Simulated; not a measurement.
## Ti6O: geometry relaxation (part 1 of 2)

Ti6O (Fm-3m, 7 atoms in the cell), computed with DFT PBE, scalar-relativistic, plane waves, PAW, spin-polarised.

The structure was made by a generator, so it may or may not be a known phase.

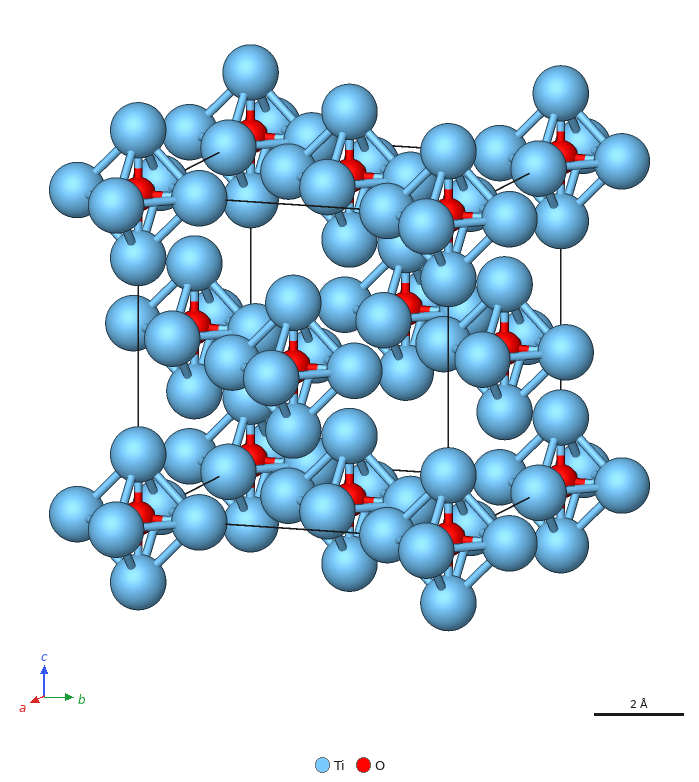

*The structure as given in the input (ball-and-stick view of the cell 4 times as large as that of the calculation, set on its symmetry axes, seen slightly off an axis). An atom can appear more than once, as a periodic image.*

Summary

```tsv
quantity	value
outcome	converged
space group (tolerance 0.01 Å)	Fm-3m (225)
electrons treated	78
free energy	−15562.8992 eV
Fermi energy	10.634 eV
gap on the k-point mesh	none (metallic)
net moment of the cell	0.00 μB
integrated absolute moment	0.00 μB
pressure	−0.02 GPa
final volume	129.60 Å³
largest force (length of the vector) at the end	0.002 eV/Å
final cell	a = 5.680 Å, b = 5.680 Å, c = 5.680 Å, α = 60.00°, β = 60.00°, γ = 60.00°
hardware	1 thread of Intel Xeon @ 2.50GHz (Skylake/Cascade Lake), 189 GiB of memory available, shared host
wall time	2.8 min
peak memory	0.5 GiB
```

Remarks

The program warns: some starting moments were not kept.

The input
```yaml
crystal:
  lattice:
    - [0.0, 3.71677263, 3.71677263]
    - [3.71677263, 0.0, 3.71677263]
    - [3.71677263, 3.71677263, 0.0]
  atoms:
    - { symbol: Ti, position: [0.80318083, 0.19681917, 0.19681917], spin: 1.0 }
    - { symbol: Ti, position: [0.19681917, 0.80318083, 0.80318083], spin: 1.0 }
    - { symbol: Ti, position: [0.19681917, 0.80318083, 0.19681917], spin: 1.0 }
    - { symbol: Ti, position: [0.80318083, 0.19681917, 0.80318083], spin: 1.0 }
    - { symbol: Ti, position: [0.19681917, 0.19681917, 0.80318083], spin: 1.0 }
    - { symbol: Ti, position: [0.80318083, 0.80318083, 0.19681917], spin: 1.0 }
    - { symbol: O, position: [0.0, 0.0, 0.0] }
basis:
  ecutwfc: 420
kpoints:
  mp_grid: { grid: [4, 4, 4] }
hamiltonian:
  xc: pbe
scf:
  occupations: { method: gaussian, width: 0.1 }
  lower_state_search: "off"
output:
  forces: true
  stress: true
  eigenvalues: true
  populations: true
magnetization:
  spin_polarized: true
relax:
  adjacent_minimum: "off"
  f_tol: 0.04
  max_steps: 70
  cell: { stress_tol: 0.4 }
```

Launched with:
```bash
dft run input.yaml --threads 1 --pin off --max-ram 2560MiB --backend cpu --events-out ev --progress --plain --runs-dir out
```

The program's output
```
Engine: dft, x86_64-unknown-linux-gnu
Pseudopotentials: kind: paw
Pseudopotential: Ti, paw, valence charge 12, recommended cutoff 420 eV (normal), Ti.paw
Pseudopotential: O, paw, valence charge 6, recommended cutoff 420 eV (normal), O.paw
Functional definition: PBE
  parameter kappa = 0.804
  parameter beta = 0.06672455060314922
  exchange = pbe_x(kappa = kappa, mu = beta*pi^2/3)
  correlation = pbe_c(beta = beta)
Crystal: 7 atoms, lattice volume = 102.690 Å³
Basis set: ecut = 420 eV, 1989 PW (Γ), exchange–correlation on 72×72×72 points (8 copies of the dense FFT grid, shifted against one another)
Bands: 51, of which v1, the nominal top of the filled ones, is band 39 counted from 1 (38 counted from 0)
Symmetry: 48 space group operations
Space group: Fm-3m (ITA 225), of the structure as read, at distance tolerance 4.7e-5 Å
Magnetic group: BNS 225.116 (UNI 1618), of the structure as read, at distance tolerance 4.7e-5 Å
k-points: 8 of 64
Non-local potential: Ti, projectors of the file, l = 0: 3, l = 1: 2, l = 2: 3, l = 3: 1
Non-local potential: O, projectors of the file, l = 0: 2, l = 1: 2, l = 2: 1
PAW form: soft (Blöchl's): semilocal exchange-correlation on the pseudo side does not see the compensation charge
PAW one-centre angular grid: Ti, 590 points (default); XC on 64 Gauss nodes
PAW one-centre angular grid: O, 110 points (default); XC on 64 Gauss nodes
Initial density: superposition of atomic densities (chi_scale 0.1, normalization cell, long waves kept (reshape's long-wave potential 0.02 eV rms))
Starting moments: Σ|m| = 6 μB on 6 of 7 sites
Initial wavefunctions: pseudopotential atomic-orbital guess
Functional: x = pbe(κ = 0.804, μ = 0.2195149727645171), c = pbe(β = 0.06672455060314922)
SCF iter   1: F=—  HF=-15528.859235 eV  |F-HF|=—  |Δ(HF+E_count)|=         —  Δρ=8.32e-2 (↑7.61e-2 ↓8.32e-2)  dr2=5.12e1  dr2_m=3.41e-1  M=5.725 μB ∫|m|=5.727 μB  β_m=0.30  ethr=3.10e-3  ⟨swp⟩=5.8  Hψ=3175  notcnv=0
preconditioner: auto → Kerker (q_TF=auto, 2.606 Å⁻¹)  [metal: Δε(μ)=0.065 eV  Ē_g=6.695 eV  σ=0.100 eV  W_gap=0.32  n_scr=26 (ndim 8)  ℏωp=19.4 eV  f_vac=0.000  D(μ)=5.91/eV (n_scr^D=58)]
spin=Collinear: Kerker preconditioning applied to the charge; magnetization (m = ρ↑ − ρ↓) channel mixes plain (no charge-response kernel on spin).
SCF iter   2: F=—  HF=-15522.898152 eV  |F-HF|=—  |Δ(HF+E_count)|=    5.96e0  Δρ=5.05e-2 (↑4.76e-2 ↓5.05e-2)  dr2=2.33e1  dr2_m=2.01e-1  M=5.962 μB ∫|m|=5.964 μB  β_m=0.30  ethr=3.10e-3  ⟨swp⟩=3.3  Hψ=1709  notcnv=0  defer=63
SCF iter   3: F=—  HF=-15518.818471 eV  |F-HF|=—  |Δ(HF+E_count)|=    4.08e0  Δρ=3.55e-2 (↑3.55e-2 ↓2.15e-2)  dr2=6.62e-1  dr2_m=4.77e-1  M=4.671 μB ∫|m|=4.686 μB  β_m=0.30  ethr=3.10e-3  ⟨swp⟩=3.9  Hψ=1811  notcnv=0  defer=61
SCF iter   4: F=—  HF=-15518.698147 eV  |F-HF|=—  |Δ(HF+E_count)|=   1.20e-1  Δρ=1.69e-2 (↑1.46e-2 ↓1.69e-2)  dr2=4.65e-1  dr2_m=2.00e-1  M=4.788 μB ∫|m|=4.798 μB  β_m=0.30  ethr=8.49e-4  ⟨swp⟩=3.2  Hψ=1715  notcnv=0  defer=54
SCF iter   5: F=—  HF=-15518.634227 eV  |F-HF|=—  |Δ(HF+E_count)|=   6.39e-2  Δρ=1.24e-2 (↑1.24e-2 ↓1.23e-2)  dr2=1.61e-2  dr2_m=1.41e-1  M=4.608 μB ∫|m|=4.618 μB  β_m=0.30  ethr=5.96e-4  ⟨swp⟩=2.4  Hψ=1163  notcnv=0  defer=54
SCF iter   6: F=—  HF=-15518.662305 eV  |F-HF|=—  |Δ(HF+E_count)|=   2.81e-2  Δρ=1.07e-2 (↑1.07e-2 ↓8.87e-3)  dr2=2.12e-2  dr2_m=8.83e-2  M=4.513 μB ∫|m|=4.521 μB  β_m=0.30  ethr=2.07e-5  ⟨swp⟩=2.4  Hψ=1378  notcnv=0  defer=54
SCF iter   7: F=—  HF=-15518.672704 eV  |F-HF|=—  |Δ(HF+E_count)|=   1.04e-2  Δρ=7.55e-3 (↑7.55e-3 ↓6.56e-3)  dr2=2.34e-3  dr2_m=4.65e-2  M=4.506 μB ∫|m|=4.513 μB  β_m=0.30  ethr=2.07e-5  ⟨swp⟩=2.0  Hψ=978  notcnv=0  defer=54
Mixer restart at iter 7: flushing history
spin-set hold released at iteration 7 (site moments contracting): the magnetisation degrees of freedom join the quasi-Newton model from the next iteration; the mixer history was flushed
SCF iter   8: F=—  HF=-15518.680372 eV  |F-HF|=—  |Δ(HF+E_count)|=   7.67e-3  Δρ=5.46e-3 (↑5.46e-3 ↓4.97e-3)  dr2=1.07e-3  dr2_m=2.54e-2  M=4.490 μB ∫|m|=4.496 μB  β_m=0.65  ethr=3.00e-6  ⟨swp⟩=1.8  Hψ=1006  notcnv=0  defer=54
SCF iter   9: F=—  HF=-15518.690377 eV  |F-HF|=—  |Δ(HF+E_count)|=   1.00e-2  Δρ=5.43e-4 (↑5.43e-4 ↓2.80e-4)  dr2=2.03e-4  dr2_m=1.17e-4  M=4.423 μB ∫|m|=4.426 μB  β_m=0.63  ethr=1.38e-6  ⟨swp⟩=2.6  Hψ=1392  notcnv=0  defer=54
SCF iter  10: F=—  HF=-15518.690398 eV  |F-HF|=—  |Δ(HF+E_count)|=   2.08e-5  Δρ=1.47e-4 (↑1.46e-4 ↓1.47e-4)  dr2=3.78e-5  dr2_m=1.27e-5  M=4.417 μB ∫|m|=4.420 μB  β_m=0.81  ethr=2.60e-7  ⟨swp⟩=2.4  Hψ=1229  notcnv=0  defer=54
SCF iter  11: F=—  HF=-15518.690471 eV  |F-HF|=—  |Δ(HF+E_count)|=   7.28e-5  Δρ=4.07e-5 (↑3.79e-5 ↓4.07e-5)  dr2=3.80e-6  dr2_m=5.59e-7  M=4.410 μB ∫|m|=4.413 μB  β_m=0.91  ethr=4.84e-8  ⟨swp⟩=2.4  Hψ=1211  notcnv=0  defer=54
SCF iter  12: F=—  HF=-15518.690473 eV  |F-HF|=—  |Δ(HF+E_count)|=   2.14e-6  Δρ=1.07e-5 (↑9.68e-6 ↓1.07e-5)  dr2=3.59e-7  dr2_m=3.48e-8  M=4.408 μB ∫|m|=4.411 μB  β_m=0.95  ethr=4.87e-9  ⟨swp⟩=2.0  Hψ=999  notcnv=0  defer=54
SCF iter  13: F=-15518.690473 eV  HF=-15518.690473 eV  |F-HF|=4.52e-8  |Δ(HF+E_count)|=   1.14e-7  Δρ=3.83e-6 (↑3.83e-6 ↓2.88e-6)  dr2=5.97e-8  dr2_m=2.15e-9  M=4.408 μB ∫|m|=4.410 μB  ethr=1.28e-10  ⟨swp⟩=13.5  Hψ=3671  notcnv=0
SCF 1 converged in 13 iterations: F = -15518.690473 eV  dr2 = 5.97e-8
  greatest PAW one-centre occupation: 1.005 electrons in one spin orbital (limit 2), on the Ti atom at site 5 (counted from 0), in its partial waves of l = 1
relax step   1: F+E_penalty+E_count = -15518.69047320 eV  Δ(F+E_penalty+E_count) = +0.000e0 eV  max|allowed force component| = 3.920e1 eV/Å  Δτ_max = 0.0000 Å  P = +174.395 GPa  Ω = 102.690 Å³  (13 SCF iters, dr2 threshold 1.00e-7 eV, accepted)
Crystal: 7 atoms, lattice volume = 100.684 Å³
Initial density: handed on by an earlier stage of this run
Starting moments: Σ|m| = 6 μB on 6 of 7 sites; this step starts from the density that it was given
Initial wavefunctions: those handed on with the density
SCF iter   1: F=—  HF=-15553.544553 eV  |F-HF|=—  |Δ(HF+E_count)|=         —  Δρ=6.95e-2 (↑6.95e-2 ↓5.84e-2)  dr2=2.40e1  dr2_m=7.77e-1  M=1.884 μB ∫|m|=1.943 μB  β_m=0.30  ethr=3.10e-3  ⟨swp⟩=8.6  Hψ=3285  notcnv=0
preconditioner: auto → Kerker (q_TF=auto, 2.615 Å⁻¹)  [metal: Δε(μ)=0.061 eV  Ē_g=5.717 eV  σ=0.100 eV  W_gap=0.33  n_scr=26 (ndim 8)  ℏωp=20.3 eV  f_vac=0.000  D(μ)=7.82/eV (n_scr^D=88)]
spin=Collinear: Kerker preconditioning applied to the charge; magnetization (m = ρ↑ − ρ↓) channel mixes plain (no charge-response kernel on spin).
SCF iter   2: F=—  HF=-15550.587075 eV  |F-HF|=—  |Δ(HF+E_count)|=    2.96e0  Δρ=4.31e-2 (↑4.31e-2 ↓3.30e-2)  dr2=9.80e0  dr2_m=4.37e-1  M=1.688 μB ∫|m|=1.739 μB  β_m=0.52  ethr=3.10e-3  ⟨swp⟩=2.4  Hψ=1336  notcnv=0  defer=53
SCF iter   3: F=—  HF=-15548.694109 eV  |F-HF|=—  |Δ(HF+E_count)|=    1.89e0  Δρ=1.15e-2 (↑1.15e-2 ↓1.13e-2)  dr2=6.37e-1  dr2_m=7.20e-2  M=0.992 μB ∫|m|=1.030 μB  β_m=0.63  ethr=3.10e-3  ⟨swp⟩=3.1  Hψ=1598  notcnv=0  defer=49
SCF iter   4: F=—  HF=-15548.581591 eV  |F-HF|=—  |Δ(HF+E_count)|=   1.13e-1  Δρ=4.54e-3 (↑4.50e-3 ↓4.54e-3)  dr2=2.05e-2  dr2_m=1.28e-2  M=0.481 μB ∫|m|=0.504 μB  β_m=0.72  ethr=8.17e-4  ⟨swp⟩=2.2  Hψ=1216  notcnv=0  defer=49
SCF iter   5: F=—  HF=-15548.594593 eV  |F-HF|=—  |Δ(HF+E_count)|=   1.30e-2  Δρ=2.04e-3 (↑1.26e-3 ↓2.04e-3)  dr2=2.72e-3  dr2_m=2.06e-3  M=0.243 μB ∫|m|=0.253 μB  β_m=0.86  ethr=2.63e-5  ⟨swp⟩=2.5  Hψ=1436  notcnv=0  defer=47
SCF iter   6: F=—  HF=-15548.597248 eV  |F-HF|=—  |Δ(HF+E_count)|=   2.65e-3  Δρ=8.12e-4 (↑8.12e-4 ↓5.26e-4)  dr2=1.64e-4  dr2_m=3.89e-4  M=0.117 μB ∫|m|=0.120 μB  β_m=0.93  ethr=3.49e-6  ⟨swp⟩=2.5  Hψ=1376  notcnv=0  defer=47
SCF iter   7: F=—  HF=-15548.597291 eV  |F-HF|=—  |Δ(HF+E_count)|=   4.29e-5  Δρ=2.20e-4 (↑2.20e-4 ↓2.05e-4)  dr2=2.64e-5  dr2_m=3.31e-5  M=0.039 μB ∫|m|=0.040 μB  β_m=0.96  ethr=2.11e-7  ⟨swp⟩=2.1  Hψ=1384  notcnv=0  defer=47
SCF iter   8: F=—  HF=-15548.597359 eV  |F-HF|=—  |Δ(HF+E_count)|=   6.79e-5  Δρ=7.37e-5 (↑5.07e-5 ↓7.37e-5)  dr2=7.56e-6  dr2_m=2.53e-6  M=0.010 μB ∫|m|=0.011 μB  β_m=0.98  ethr=3.38e-8  ⟨swp⟩=2.0  Hψ=1359  notcnv=0  defer=47
iter 9 did not close the SCF: its close was put off for a magnetic moment that had not settled (scf_convergence_deferred on its scf_iter line)
SCF iter   9: F=-15548.597369 eV  HF=-15548.597369 eV  |F-HF|=1.31e-7  |Δ(HF+E_count)|=   9.39e-6  Δρ=1.90e-5 (↑1.45e-5 ↓1.90e-5)  dr2=5.35e-7  dr2_m=1.70e-7  M=0.003 μB ∫|m|=0.003 μB  β_m=0.99  ethr=8.97e-10  ⟨swp⟩=10.8  Hψ=4266  notcnv=0
iter 10 did not close the SCF: its close was put off for a magnetic moment that had not settled (scf_convergence_deferred on its scf_iter line)
SCF iter  10: F=-15548.597369 eV  HF=-15548.597369 eV  |F-HF|=1.13e-8  |Δ(HF+E_count)|=   6.94e-7  Δρ=5.05e-6 (↑5.05e-6 ↓4.88e-6)  dr2=2.94e-8  dr2_m=1.66e-8  M=0.001 μB ∫|m|=0.001 μB  β_m=1.00  ethr=6.86e-10  ⟨swp⟩=2.6  Hψ=2945  notcnv=0
SCF iter  11: F=-15548.597369 eV  HF=-15548.597369 eV  |F-HF|=1.69e-10  |Δ(HF+E_count)|=   5.69e-8  Δρ=8.35e-7 (↑6.74e-7 ↓8.35e-7)  dr2=1.65e-9  dr2_m=1.31e-10  M=0.000 μB ∫|m|=0.000 μB  ethr=3.77e-11  ⟨swp⟩=1.4  Hψ=2272  notcnv=0
WARN: the starting moments were not kept: the SCF closed with an absolute magnetisation of 8.7e-5 μB, where they sum to 6 μB in size (6 sites). That is at most 0.1 of that sum. Measured as dr2_m measures the in/out step, that magnetisation stands 4.5e-10 eV from none, at or under the dr2_threshold of 7.0e-7 eV: it is no larger than a step whose dr2_m would equal this threshold. The system may hold no moment; this SCF shows only that its start led to no more than that. This SCF took its magnetisation from the state that an earlier stage of the run handed on, and the starting moments (crystal.atoms[].spin, magnetization.per_species, magnetization.initial_magnetization, or on a non-collinear deck that types none of these the spinor_matrix: blocks that start its atoms; where the total moment is fixed, keep their sum and leave initial_magnetization as it is) reach it only through that state. Under a hybrid functional, moments that its semilocal warm-up loses can be held through it (magnetization.spin_locking: {lock_spins: true, release_at_the_exchange_loop: true}, refused in a deck that types no crystal.atoms[].spin or magnetization.per_species, and beside md: or magnetic_configurations:, beside output.atomic_orbital_hamiltonian at one k-point under exchange of full range, and beside output.current_voltage). To try another start, change the starting moments or, where the run itself opened from a saved state (the deck's checkpoint.read, a session's seed or a resume), run it without that state.
SCF 2 converged in 11 iterations: F = -15548.597369 eV  dr2 = 1.65e-9
  greatest PAW one-centre occupation: 0.999 electrons in one spin orbital (limit 2), on the Ti atom at site 5 (counted from 0), in its partial waves of l = 1
relax step   2: F+E_penalty+E_count = -15548.59736936 eV  Δ(F+E_penalty+E_count) = -2.991e1 eV  max|allowed force component| = 1.644e1 eV/Å  Δτ_max = 0.1944 Å  P = +89.445 GPa  Ω = 100.684 Å³  energy of the carried Pulay correction = +4.266e-3 eV  (11 SCF iters, dr2 threshold 7.00e-7 eV, accepted)
[... from here on the SCF iterations and repeated set-up lines of each step are left out, up to the last step ...]
SCF 3 converged in 11 iterations: F = -15558.732108 eV  dr2 = 7.62e-9
relax step   3: F+E_penalty+E_count = -15558.73210808 eV  Δ(F+E_penalty+E_count) = -1.013e1 eV  max|allowed force component| = 6.783e0 eV/Å  Δτ_max = 0.0682 Å  P = +30.492 GPa  Ω = 116.509 Å³  energy of the carried Pulay correction = -2.728e-2 eV  (11 SCF iters, dr2 threshold 7.00e-7 eV, accepted)
SCF 4 converged in 13 iterations: F = -15562.493978 eV  dr2 = 1.37e-9
relax step   4: F+E_penalty+E_count = -15562.49397844 eV  Δ(F+E_penalty+E_count) = -3.762e0 eV  max|allowed force component| = 1.090e0 eV/Å  Δτ_max = 0.1193 Å  P = -2.869 GPa  Ω = 134.081 Å³  energy of the carried Pulay correction = -5.741e-2 eV  (13 SCF iters, dr2 threshold 7.00e-7 eV, accepted)
SCF 5 converged in 12 iterations: F = -15562.792641 eV  dr2 = 1.83e-9
relax step   5: F+E_penalty+E_count = -15562.79264111 eV  Δ(F+E_penalty+E_count) = -2.987e-1 eV  max|allowed force component| = 4.110e-1 eV/Å  Δτ_max = 0.0486 Å  P = +0.747 GPa  Ω = 127.935 Å³  energy of the carried Pulay correction = -4.738e-2 eV  (12 SCF iters, dr2 threshold 7.00e-7 eV, accepted)
SCF 6 converged in 11 iterations: F = -15562.820937 eV  dr2 = 2.19e-10
relax step   6: F+E_penalty+E_count = -15562.82093664 eV  Δ(F+E_penalty+E_count) = -2.830e-2 eV  max|allowed force component| = 3.341e-4 eV/Å  Δτ_max = 0.0222 Å  P = -0.377 GPa  Ω = 128.906 Å³  energy of the carried Pulay correction = -4.900e-2 eV  (11 SCF iters, dr2 threshold 7.00e-7 eV, accepted)
SCF 7 converged in 7 iterations: F = -15562.898303 eV  dr2 = 1.90e-9
relax step   7: F+E_penalty+E_count = -15562.89830272 eV  Δ(F+E_penalty+E_count) = -7.737e-2 eV  max|allowed force component| = 5.700e-4 eV/Å  Δτ_max = 0.0000 Å  P = +0.507 GPa  Ω = 128.906 Å³  stress off target by 5.07e-1 GPa  SCF on the basis re-selected at this cell (its energy is not comparable with the rows above)  (7 SCF iters)
SCF 8 converged in 9 iterations: F = -15562.898908 eV  dr2 = 1.53e-9
relax step   8: F+E_penalty+E_count = -15562.89890799 eV  Δ(F+E_penalty+E_count) = -6.053e-4 eV  max|allowed force component| = 1.831e-3 eV/Å  Δτ_max = 0.0004 Å  P = -0.021 GPa  Ω = 129.603 Å³  energy of the carried Pulay correction = -4.460e-4 eV  (9 SCF iters, dr2 threshold 6.41e-7 eV, accepted)
iter 1 solved again at ethr=6.48e-7 eV; its pass at ethr=3.10e-3 eV (dr2=5.05e-4 eV) is discarded
SCF iter   1: F=—  HF=-15562.899139 eV  |F-HF|=—  |Δ(HF+E_count)|=         —  Δρ=4.97e-5 (↑4.97e-5 ↓4.97e-5)  dr2=3.02e-7  dr2_m=3.21e-10  M=-0.000 μB ∫|m|=0.000 μB  β_m=0.30  ethr=6.48e-7  ⟨swp⟩=5.0  Hψ=5399  notcnv=0
eigensolver tolerance schedule: the retry pair's looser diagonalisation over-reported the residual by 1673.02 of it (diagonalisation noise at 0.54 of the residual, at the tolerance the schedule requests for it); recorded, not acted on — ethr = c·dr2/N_el stays at c = 1.0e-1
preconditioner: auto → Kerker (q_TF=auto, 2.507 Å⁻¹)  [metal: Δε(μ)=0.068 eV  Ē_g=3.616 eV  σ=0.100 eV  W_gap=0.35  n_scr=26 (ndim 8)  ℏωp=17.3 eV  f_vac=0.000  D(μ)=10.78/eV (n_scr^D=136)]
spin=Collinear: Kerker preconditioning applied to the charge; magnetization (m = ρ↑ − ρ↓) channel mixes plain (no charge-response kernel on spin).
SCF iter   2: F=—  HF=-15562.899174 eV  |F-HF|=—  |Δ(HF+E_count)|=   3.48e-5  Δρ=3.50e-5 (↑3.50e-5 ↓3.50e-5)  dr2=1.41e-7  dr2_m=2.68e-10  M=-0.000 μB ∫|m|=0.000 μB  β_m=0.62  ethr=3.87e-10  ⟨swp⟩=2.8  Hψ=1206  notcnv=0
SCF iter   3: F=—  HF=-15562.899210 eV  |F-HF|=—  |Δ(HF+E_count)|=   3.57e-5  Δρ=3.54e-6 (↑3.54e-6 ↓3.52e-6)  dr2=5.41e-9  dr2_m=1.50e-10  M=-0.000 μB ∫|m|=0.000 μB  β_m=0.58  ethr=1.81e-10  ⟨swp⟩=1.0  Hψ=804  notcnv=0
iter 4 did not close the SCF: its close was put off for a magnetic moment that had not settled (scf_convergence_deferred on its scf_iter line)
SCF iter   4: F=-15562.899210 eV  HF=-15562.899210 eV  |F-HF|=2.38e-10  |Δ(HF+E_count)|=   3.23e-7  Δρ=4.41e-7 (↑4.41e-7 ↓3.10e-7)  dr2=2.98e-10  dr2_m=1.13e-10  M=-0.000 μB ∫|m|=0.000 μB  β_m=0.79  ethr=5.74e-12  ⟨swp⟩=8.9  Hψ=2352  notcnv=0
iter 5 did not close the SCF: its close was put off for a magnetic moment that had not settled (scf_convergence_deferred on its scf_iter line)
SCF iter   5: F=-15562.899210 eV  HF=-15562.899210 eV  |F-HF|=9.09e-11  |Δ(HF+E_count)|=  3.07e-10  Δρ=2.96e-7 (↑2.96e-7 ↓2.87e-7)  dr2=1.29e-10  dr2_m=8.20e-11  M=-0.000 μB ∫|m|=0.000 μB  β_m=0.90  ethr=1.00e-12  ⟨swp⟩=1.9  Hψ=1873  notcnv=0
SCF iter   6: F=-15562.899210 eV  HF=-15562.899210 eV  |F-HF|=1.82e-12  |Δ(HF+E_count)|=  2.93e-10  Δρ=1.99e-7 (↑1.99e-7 ↓1.22e-7)  dr2=2.08e-11  dr2_m=2.76e-11  M=-0.000 μB ∫|m|=0.000 μB  ethr=1.00e-12  ⟨swp⟩=2.0  Hψ=1909  notcnv=0
the starting moments were not kept: the SCF closed with an absolute magnetisation of 7.8e-5 μB, where they sum to 6 μB in size (6 sites). That is at most 0.1 of that sum. Measured as dr2_m measures the in/out step, that magnetisation stands 3.4e-10 eV from none, at or under the dr2_threshold of 4.5e-9 eV: it is no larger than a step whose dr2_m would equal this threshold.
SCF 9 converged in 6 iterations: F = -15562.899210 eV  dr2 = 2.08e-11
relax step   9: F+E_penalty+E_count = -15562.89921028 eV  Δ(F+E_penalty+E_count) = -3.023e-4 eV  max|allowed force component| = 1.883e-3 eV/Å  Δτ_max = 0.0000 Å  P = -0.019 GPa  Ω = 129.603 Å³  stress off target by 1.86e-2 GPa  SCF on the basis re-selected at this cell (its energy is not comparable with the rows above)  (6 SCF iters)
```

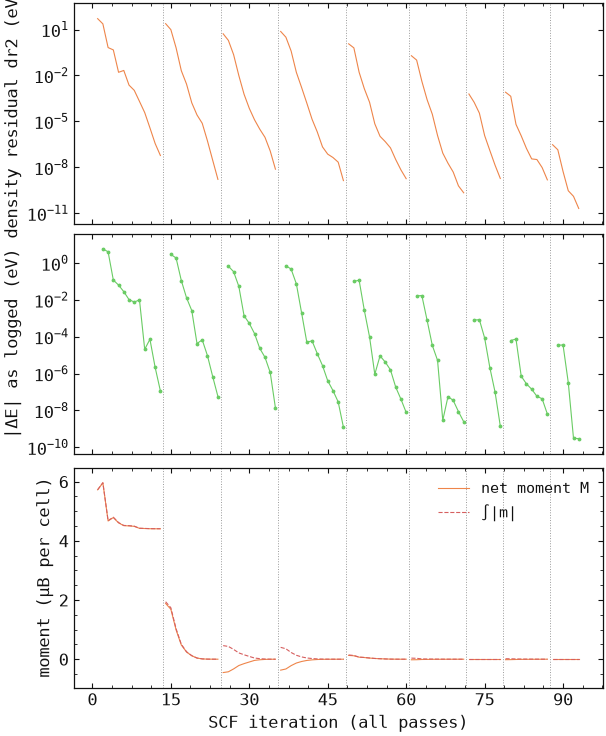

*Convergence of the self-consistent field: density residual dr2, size of the energy change and magnetic moment against the SCF iteration. The dotted lines part the SCF passes of the relaxation: geometry steps, rejected trials and re-solves on a re-selected basis.*

The 9 passes take 6 to 13 iterations each, 93 in all. The net moment goes from 5.7 to 0.0 μB per cell, and ∫|m| falls to zero.
